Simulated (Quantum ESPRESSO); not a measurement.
## MoSe: single-point calculation

MoSe (Pm-3m, 2 atoms in the cell), computed with Kohn-Sham DFT of a periodic cell, PBE, SG15 PBE 1.2, no spin polarisation (Quantum ESPRESSO 7.5).

The structure was made by swapping elements on the sites of another compound; it need not be a known phase.

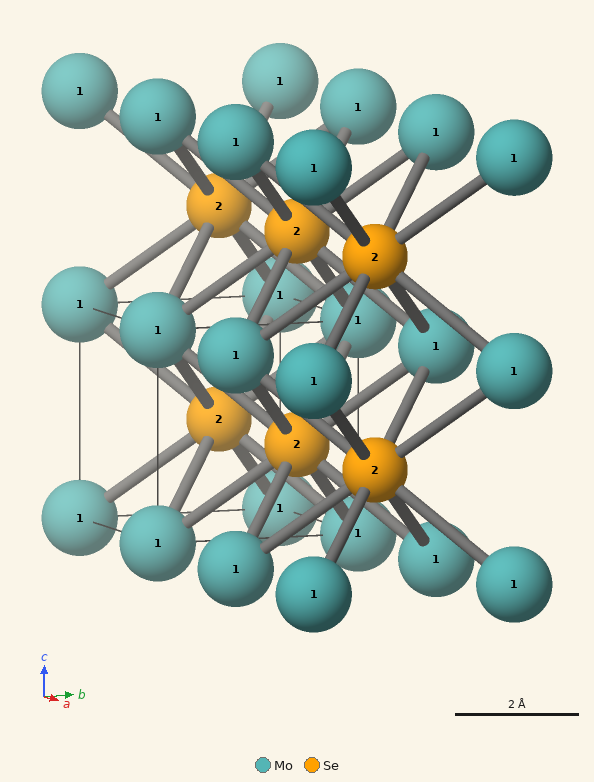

*The structure (ball-and-stick view of the cell of the calculation, repeated 3 × 1 × 2, seen slightly off an axis; atoms are numbered from 1 in the order of the input). An atom can appear more than once, as a periodic image.*

Near neighbours in the periodic cell (some may lie outside the picture): Mo has 8 Se at 3.03 Å; Se has 8 Mo at 3.03 Å.

Input file:
```
&CONTROL
  calculation = 'scf'
  prefix = 'pwscf'
  outdir = './tmp'
  pseudo_dir = './pseudo'
  tprnfor = .true.
  tstress = .true.
  disk_io = 'nowf'
/
&SYSTEM
  ibrav = 0
  nat = 2
  ntyp = 2
  ecutwfc = 70
  nbnd = 16
  occupations = 'smearing'
  smearing = 'fd'
  degauss = 0.00367493
/
&ELECTRONS
  conv_thr = 4d-10
  electron_maxstep = 120
  mixing_beta = 0.5
/
ATOMIC_SPECIES
Mo    95.9500 Mo_ONCV_PBE-1.2.upf
Se    78.9710 Se_ONCV_PBE-1.2.upf
CELL_PARAMETERS angstrom
   3.5002295900    0.0000000000    0.0000000000
   0.0000000000    3.5002295900    0.0000000000
   0.0000000000    0.0000000000    3.5002295900
ATOMIC_POSITIONS crystal
Mo     0.0000000000    0.0000000000    0.0000000000
Se     0.5000000000    0.5000000000    0.5000000000
K_POINTS automatic
5 5 5 0 0 0
```

Run as:
```bash
OMP_NUM_THREADS=1 mpirun -n 2 pw.x -nk 2 -in pw.in > pw.out
```

Log:
```
This program is part of the open-source Quantum ESPRESSO suite
     for quantum simulation of materials; please cite
         "P. Giannozzi et al., J. Phys.:Condens. Matter 21 395502 (2009);
         "P. Giannozzi et al., J. Phys.:Condens. Matter 29 465901 (2017);
         "P. Giannozzi et al., J. Chem. Phys. 152 154105 (2020);
          URL
     in publications or presentations arising from this work. More details at

     Message from routine setup:
     using ibrav=0 with symmetry is DISCOURAGED, use correct ibrav instead

     K-points division:     npool     =       2
     Subspace diagonalization in iterative solution of the eigenvalue problem:
     a serial algorithm will be used

     G-vector sticks info
     --------------------
     sticks:   dense  smooth     PW     G-vecs:    dense   smooth      PW
     Sum         973     973    293                22983    22983    3695

     Using Slab Decomposition

     bravais-lattice index     =            0
     lattice parameter (alat)  =       6.6145  a.u.
     unit-cell volume          =     289.3918 (a.u.)^3
     number of atoms/cell      =            2
     number of atomic types    =            2
     number of electrons       =        20.00
     number of Kohn-Sham states=           16
     kinetic-energy cutoff     =      70.0000  Ry
     charge density cutoff     =     280.0000  Ry
     scf convergence threshold =      4.0E-10
     mixing beta               =       0.5000
     number of iterations used =            8  plain     mixing
     Exchange-correlation= PBE
                           (   1   4   3   4   0   0   0)

     celldm(1)=   6.614475  celldm(2)=   0.000000  celldm(3)=   0.000000
     celldm(4)=   0.000000  celldm(5)=   0.000000  celldm(6)=   0.000000

     crystal axes: (cart. coord. in units of alat)
               a(1) = (   1.000000   0.000000   0.000000 )
               a(2) = (   0.000000   1.000000   0.000000 )
               a(3) = (   0.000000   0.000000   1.000000 )

     reciprocal axes: (cart. coord. in units 2 pi/alat)
               b(1) = (  1.000000  0.000000  0.000000 )
               b(2) = (  0.000000  1.000000  0.000000 )
               b(3) = (  0.000000  0.000000  1.000000 )

     PseudoPot. # 1 for Mo read from file:
     Mo_ONCV_PBE-1.2.upf
     Pseudo is Norm-conserving, Zval = 14.0
     Generated using ONCVPSP code by D. R. Hamann
     Using radial grid of  602 points,  6 beta functions with:
                l(1) =   0
                l(2) =   0
                l(3) =   1
                l(4) =   1
                l(5) =   2
                l(6) =   2

     PseudoPot. # 2 for Se read from file:
     Se_ONCV_PBE-1.2.upf
     Pseudo is Norm-conserving, Zval =  6.0
     Generated using ONCVPSP code by D. R. Hamann
     Using radial grid of  602 points,  6 beta functions with:
                l(1) =   0
                l(2) =   0
                l(3) =   1
                l(4) =   1
                l(5) =   2
                l(6) =   2

     atomic species   valence    mass     pseudopotential
     Mo               14.00    95.95000     Mo( 1.00)
     Se                6.00    78.97100     Se( 1.00)

     48 Sym. Ops., with inversion, found

   Cartesian axes

     site n.     atom                  positions (alat units)
         1        Mo     tau(   1) = (   0.0000000   0.0000000   0.0000000  )
         2        Se     tau(   2) = (   0.5000000   0.5000000   0.5000000  )

     number of k points=    10  Fermi-Dirac smearing, width (Ry)=  0.0037
                       cart. coord. in units 2pi/alat
        k(    1) = (   0.0000000   0.0000000   0.0000000), wk =   0.0160000
        k(    2) = (   0.0000000   0.0000000   0.2000000), wk =   0.0960000
        k(    3) = (   0.0000000   0.0000000   0.4000000), wk =   0.0960000
        k(    4) = (   0.0000000   0.2000000   0.2000000), wk =   0.1920000
        k(    5) = (   0.0000000   0.2000000   0.4000000), wk =   0.3840000
        k(    6) = (   0.0000000   0.4000000   0.4000000), wk =   0.1920000
        k(    7) = (   0.2000000   0.2000000   0.2000000), wk =   0.1280000
        k(    8) = (   0.2000000   0.2000000   0.4000000), wk =   0.3840000
        k(    9) = (   0.2000000   0.4000000   0.4000000), wk =   0.3840000
        k(   10) = (   0.4000000   0.4000000   0.4000000), wk =   0.1280000

     Dense  grid:    22983 G-vectors     FFT dimensions: (  36,  36,  36)

     Initial potential from superposition of free atoms

     starting charge      19.8914, renormalised to      20.0000
     Starting wfcs are random

     Self-consistent Calculation

     iteration #  1     ecut=    70.00 Ry     beta= 0.50
     Davidson diagonalization with overlap
     ethr =  1.00E-02,  avg # of iterations =  8.3

     Threshold (ethr) on eigenvalues was too large:
     Diagonalizing with lowered threshold

     Davidson diagonalization with overlap
     ethr =  7.70E-05,  avg # of iterations =  4.2

     total energy              =    -155.94841929 Ry
     estimated scf accuracy    <       0.01415815 Ry

     iteration #  2     ecut=    70.00 Ry     beta= 0.50
     Davidson diagonalization with overlap
     ethr =  7.08E-05,  avg # of iterations =  2.0

     total energy              =    -155.95039166 Ry
     estimated scf accuracy    <       0.00073734 Ry

     iteration #  3     ecut=    70.00 Ry     beta= 0.50
     Davidson diagonalization with overlap
     ethr =  3.69E-06,  avg # of iterations =  3.0

     total energy              =    -155.95049355 Ry
     estimated scf accuracy    <       0.00014281 Ry

     iteration #  4     ecut=    70.00 Ry     beta= 0.50
     Davidson diagonalization with overlap
     ethr =  7.14E-07,  avg # of iterations =  1.9

     total energy              =    -155.95050119 Ry
     estimated scf accuracy    <       0.00014821 Ry

     iteration #  5     ecut=    70.00 Ry     beta= 0.50
     Davidson diagonalization with overlap
     ethr =  7.14E-07,  avg # of iterations =  1.1

     total energy              =    -155.95052194 Ry
     estimated scf accuracy    <       0.00000015 Ry

     iteration #  6     ecut=    70.00 Ry     beta= 0.50
     Davidson diagonalization with overlap
     ethr =  7.64E-10,  avg # of iterations =  3.7

     total energy              =    -155.95052218 Ry
     estimated scf accuracy    <       0.00000008 Ry

     iteration #  7     ecut=    70.00 Ry     beta= 0.50
     Davidson diagonalization with overlap
     ethr =  4.24E-10,  avg # of iterations =  1.8

     total energy              =    -155.95052219 Ry
     estimated scf accuracy    <          7.9E-10 Ry

     iteration #  8     ecut=    70.00 Ry     beta= 0.50
     Davidson diagonalization with overlap
     ethr =  3.96E-12,  avg # of iterations =  2.3

     End of self-consistent calculation

          k = 0.0000 0.0000 0.0000 (  2897 PWs)   bands (ev):

   -49.8752 -23.8459 -23.8459 -23.8459  -2.9022   9.3606   9.3606   9.8753
     9.8753   9.8753  11.8730  11.8730  11.8730  12.2210  19.8451  19.8451

          k = 0.0000 0.0000 0.2000 (  2862 PWs)   bands (ev):

   -49.8736 -23.8739 -23.8435 -23.8435  -2.6362   7.2732   9.4103   9.4103
     9.5259  10.6360  11.9287  12.5893  12.5893  13.9869  19.0048  20.6142

          k = 0.0000 0.0000 0.4000 (  2850 PWs)   bands (ev):

   -49.8711 -23.9190 -23.8395 -23.8395  -2.1230   5.2884   8.9025   8.9025
     9.8265  12.0217  12.1926  13.7098  13.7098  15.3240  17.8306  18.9611

          k = 0.0000 0.2000 0.2000 (  2871 PWs)   bands (ev):

   -49.8721 -23.8719 -23.8703 -23.8411  -2.4060   7.1906   7.8977   9.3807
    10.0377  11.3979  11.5471  11.7769  13.0695  15.6841  19.5446  19.8399

          k = 0.0000 0.2000 0.4000 (  2852 PWs)   bands (ev):

   -49.8696 -23.9155 -23.8665 -23.8373  -1.9729   5.7141   8.0200   9.2315
    10.0770  11.5667  12.1097  12.3770  13.2708  16.1412  17.6631  19.5414

          k = 0.0000 0.4000 0.4000 (  2878 PWs)   bands (ev):

   -49.8671 -23.9103 -23.9097 -23.8336  -1.7039   6.5408   6.9291   9.8354
    10.0293  11.0602  11.4237  12.1133  12.5754  14.9372  19.1631  20.4541

          k = 0.2000 0.2000 0.2000 (  2860 PWs)   bands (ev):

   -49.8706 -23.8699 -23.8676 -23.8676  -2.1959   7.5362   7.8368   7.8368
    10.6785  10.6785  11.8970  12.6584  12.6584  15.9926  20.5140  20.6570

          k = 0.2000 0.2000 0.4000 (  2851 PWs)   bands (ev):

   -49.8681 -23.9122 -23.8646 -23.8633  -1.8046   6.0523   7.6991   8.6371
    10.4398  11.1161  11.4375  12.5975  13.7658  15.9645  18.4153  18.5888

          k = 0.2000 0.4000 0.4000 (  2867 PWs)   bands (ev):

   -49.8656 -23.9072 -23.9066 -23.8598  -1.4976   6.5672   6.7196   8.3942
    10.4012  11.2822  11.4525  12.7685  13.4628  15.1949  17.8325  18.5368

          k = 0.4000 0.4000 0.4000 (  2884 PWs)   bands (ev):

   -49.8632 -23.9024 -23.9017 -23.9017  -1.1091   6.4204   6.4204   6.7734
    11.8963  11.9955  11.9955  13.6595  13.6595  15.4611  15.9548  15.9548

     the Fermi energy is    11.4830 ev

!    total energy              =    -155.95052219 Ry
     estimated scf accuracy    <          2.3E-10 Ry
     smearing contrib. (-TS)   =      -0.00358526 Ry
     internal energy E=F+TS    =    -155.94693693 Ry

     The total energy is F=E-TS. E is the sum of the following terms:
     one-electron contribution =     -46.91565960 Ry
     hartree contribution      =      30.32960345 Ry
     xc contribution           =     -19.47559549 Ry
     ewald contribution        =    -119.88528529 Ry

     convergence has been achieved in   8 iterations

     Forces acting on atoms (cartesian axes, Ry/au):

     atom    1 type  1   force =     0.00000000    0.00000000    0.00000000
     atom    2 type  2   force =     0.00000000    0.00000000    0.00000000

     Total force =     0.000000     Total SCF correction =     0.000000

     Computing stress (Cartesian axis) and pressure

          total   stress  (Ry/bohr**3)                   (kbar)     P=     -254.57
  -0.00173054   0.00000000   0.00000000         -254.57        0.00        0.00
   0.00000000  -0.00173054   0.00000000            0.00     -254.57        0.00
   0.00000000   0.00000000  -0.00173054            0.00        0.00     -254.57

=------------------------------------------------------------------------------=
   JOB DONE.
=------------------------------------------------------------------------------=
```

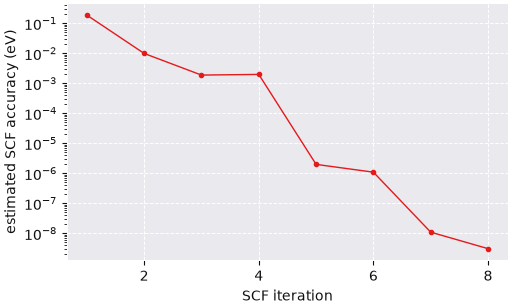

*Convergence of the self-consistent field: estimated SCF accuracy against the iteration.*

The field takes 8 iterations in all.

Key numbers:

- outcome: converged
- space group (tolerance 0.01 Å): Pm-3m (221)
- electrons treated: 20
- free energy: −2121.8149 eV
- Fermi energy: 11.483 eV
- gap on the k-point mesh: none (metallic)
- pressure: −25.46 GPa
- largest force (length of the vector): under 0.001 eV/Å
- hardware: 2 threads of Arm Neoverse V1, 24 GiB of memory available, shared host
- wall time: 4 s (CPU time 7.8 s)
- peak memory: 0.12 GiB

Points of doubt noted for this run: coarse mesh. The cell is under a tension of 25 GPa at this level, so it is not at its volume of zero pressure.
